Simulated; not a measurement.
EuSi: several calculations on one system

Part 1: Relaxation

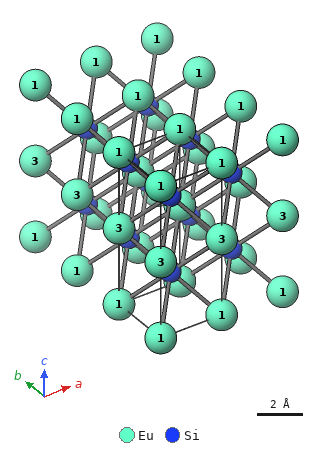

Starting structure of a crystal of EuSi (built on the CsCl type). Style: ball-and-stick. Shown: the cell of the calculation, repeated 2 × 3 × 1 with one cell outlined, from a free direction.

Case: volume × 0.960.

Method: DFT PBE, scalar-relativistic, plane waves, PAW.

Input file:
```yaml
crystal:
  lattice:
    - [3.3197458934, 0.0, 0.0]
    - [0.0, 3.3197458934, 0.0]
    - [0.0, 0.0, 8.1930835548]
  atoms:
    - { symbol: Eu, position: [0.0, 0.0, 0.0], spin: 7.37 }
    - { symbol: Si, position: [0.5, 0.5, 0.249996502] }
    - { symbol: Eu, position: [0.0, 0.0, 0.5], spin: -7.37 }
    - { symbol: Si, position: [0.5, 0.5, 0.750003498] }
basis:
  ecutwfc: 420
  ecutrho_ratio: 4
kpoints:
  mp_grid: { grid: [10, 10, 5] }
hamiltonian:
  xc: pbe
scf:
  occupations: { method: gaussian, width: 0.05 }
output:
  forces: true
  stress: true
  eigenvalues: true
  populations: true
magnetization:
  spin_polarized: true
relax:
  f_tol: 0.01
  max_steps: 40
  cell: { stress_tol: 0.1, fix: [volume] }
```

Command:
```bash
dft run input.yaml --threads 2 --pin off --max-ram 2662MiB --backend cpu --events-out ev --progress --plain --runs-dir out
```

Predict the outcome.

Over 1 accepted move (2 points after the start) the energy falls by 0.5 meV per cell of the calculation. The largest force component goes from 0.00019 to 0.00026 eV/Å. Pressure: 2.00 GPa at the start and 1.93 GPa at the end. At 1 point the geometry stayed and the basis and grid were re-selected for the new cell (energy shift of less than 0.05 meV per cell of the calculation at most each time). No atom moves by more than 0.005 Å relative to the cell. The drawn cell changes at constant volume: a = b 3.320 → 3.312 Å (−0.2 %), c 8.193 → 8.229 Å (+0.4 %). Near-neighbour distances that change, for instance: Eu1–Eu1 3.320 → 3.312 Å. The space group stays P4/mmm (No. 123). The run took 47 s on 2 threads of Arm Neoverse V2, on a shared host, peak memory 0.61 GiB.

History of the run:

```
step  E − E(0), meV/atom  largest force component, eV/Å  pressure, GPa                      note
   0                0.00                         0.0002           2.00                          
   1               -0.13                         0.0003           1.93                          
   2               -0.13                         0.0003           1.93  same geometry, new basis
```

Final geometry:

```xyz
4
Lattice="3.3124 0.0000 0.0000 0.0000 3.3124 0.0000 0.0000 0.0000 8.2293" Properties=species:S:1:pos:R:3 pbc="T T T"
Eu    0.0000    0.0000    8.2293
Si    1.6562    1.6562    2.0574
Eu    0.0000    0.0000    4.1147
Si    1.6562    1.6562    6.1720
```

Limits of the set-up: 4f states are treated without a Hubbard U.

Part 2: Relaxation

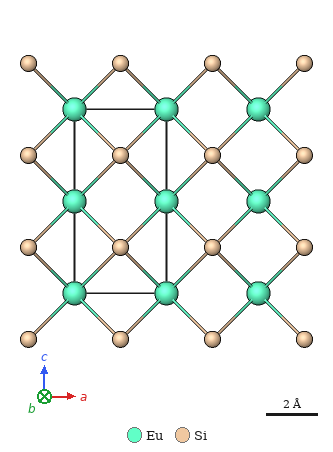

A crystal of EuSi (built on the CsCl type), before the relaxation. Style: ball-and-stick. Shown: the cell of the calculation, repeated 2 × 1 × 1 with one cell outlined, along the b axis.

The calculation used an electronic-structure code, DFT PBE, scalar-relativistic, plane waves, PAW.

Input file:
```yaml
crystal:
  lattice:
    - [3.6265558861, 0.0, 0.0]
    - [0.0, 3.6265558861, 0.0]
    - [0.0, 0.0, 7.2531117722]
  atoms:
    - { symbol: Eu, position: [0.0, 0.0, 0.0], spin: 7.36 }
    - { symbol: Si, position: [0.5, 0.5, 0.25] }
    - { symbol: Eu, position: [0.0, 0.0, 0.5], spin: -7.36 }
    - { symbol: Si, position: [0.5, 0.5, 0.75] }
basis:
  ecutwfc: 420
  ecutrho_ratio: 4
kpoints:
  mp_grid: { grid: [10, 10, 5] }
hamiltonian:
  xc: pbe
scf:
  occupations: { method: gaussian, width: 0.05 }
  lower_state_search: "off"
output:
  forces: true
  stress: true
  eigenvalues: true
  populations: true
magnetization:
  spin_polarized: true
relax:
  f_tol: 0.01
  max_steps: 40
  cell: { stress_tol: 0.1, fix: [volume] }
checkpoint:
  read: start.run
  write: ck
  compress: false
  write_wavefunctions: false
  write_every: 100000
```

Launched with:
```bash
dft run input.yaml --threads 2 --pin off --max-ram 2662MiB --backend cpu --events-out ev --progress --plain --runs-dir out
```

**Where does the relaxation end?**

No atom moves by more than 0.005 Å relative to the cell. The drawn cell changes at constant volume: a = b 3.627 → 3.392 Å (−6.5 %), c 7.253 → 8.289 Å (+14.3 %). Among the contacts that change: Eu1–Eu1 3.627 → 3.392 Å, Eu1–Si2 3.141 → 3.170 Å. The space group (tolerance 0.01 Å) goes from Pm-3m (No. 221) to P4/mmm (No. 123). The energy falls by 0.125 eV per cell of the calculation in 7 accepted moves (9 points after the start). Pressure: 0.27 GPa at the start and −0.67 GPa at the end. The SCF was repeated twice at an unchanged geometry on a basis and grid sized afresh for the cell, which shifted the energy by 3.4 meV per cell of the calculation at most. Cost: 2.7 min on 2 threads of Arm Neoverse V2, on a shared host, peak memory 0.62 GiB.

The structure at the end:

```
CELL_PARAMETERS angstrom
3.39243 0.00000 0.00000
0.00000 3.39243 0.00000
0.00000 0.00000 8.28880
ATOMIC_POSITIONS crystal
Eu 0.00000 0.00000 0.00000
Si 0.50000 0.50000 0.25000
Eu 0.00000 0.00000 0.50000
Si 0.50000 0.50000 0.75000
```

After the run, drawn alike:

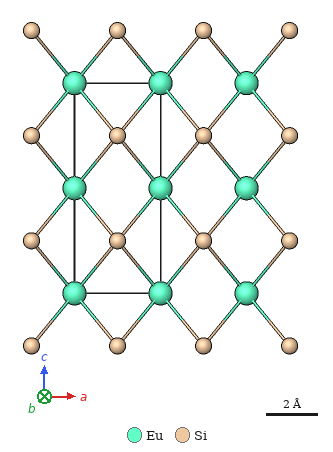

Limits of the set-up: 4f states are treated without a Hubbard U.

Part 3: A change

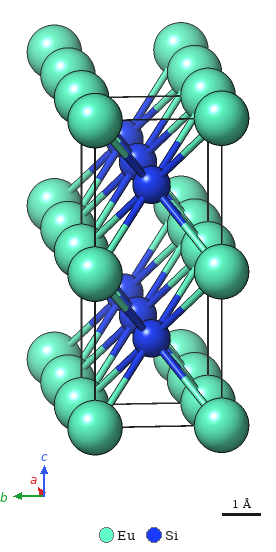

Reference structure: solid EuSi (built on the CsCl type). A ball-and-stick model of the cell of the calculation, repeated 3 × 1 × 1 with one cell outlined, seen from a free direction.

Computed with an electronic-structure code, DFT PBE, scalar-relativistic, plane waves, PAW. (plane-wave cutoff 420 eV; k-point mesh 10 × 10 × 5; occupations gaussian; smearing width 0.05 eV; collinear spin)

The variant: The cell is strained by −2.0 % along c and none across it (volume −2.0 %), the atoms keeping their fractional coordinates. No relaxation follows.

Input file:
```yaml
crystal:
  lattice:
    - [3.3721736271, 0.0, 0.0]
    - [0.0, 3.3721736271, 0.0]
    - [0.0, 0.0, 8.1057285575]
  atoms:
    - { symbol: Eu, position: [0.0, 0.0, 0.0], spin: 7.37 }
    - { symbol: Si, position: [0.5, 0.5, 0.2500025414] }
    - { symbol: Eu, position: [0.0, 0.0, 0.5], spin: -7.37 }
    - { symbol: Si, position: [0.5, 0.5, 0.7499974586] }
basis:
  ecutwfc: 420
  ecutrho_ratio: 4
kpoints:
  mp_grid: { grid: [10, 10, 5] }
hamiltonian:
  xc: pbe
scf:
  occupations: { method: gaussian, width: 0.05 }
output:
  forces: true
  stress: true
  eigenvalues: true
  populations: true
magnetization:
  spin_polarized: true
```

Launched with:
```bash
dft run input.yaml --threads 2 --pin off --max-ram 2662MiB --backend cpu --events-out ev --progress --plain --runs-dir out
```

> What is the effect?

Near-neighbour distances before and after: Eu–Si 3.156 → 3.129 Å. The space group stays P4/mmm (No. 123). It costs 2.9 meV per atom. Pressure: 0.0 GPa before, 1.1 GPa after. The principal stresses (compression positive) are 1.9 GPa along c and 0.7 GPa across it. The forces stay under 0.01 eV/Å. The absolute magnetisation per cell goes from 13.98 to 13.96 μB (net moment 0.00 and 0.00 μB).

Drawn alike, the variant:

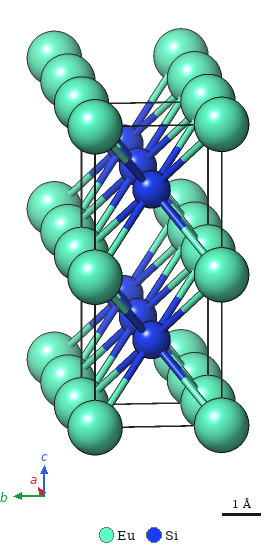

Limits of the set-up: 4f states are treated without a Hubbard U.
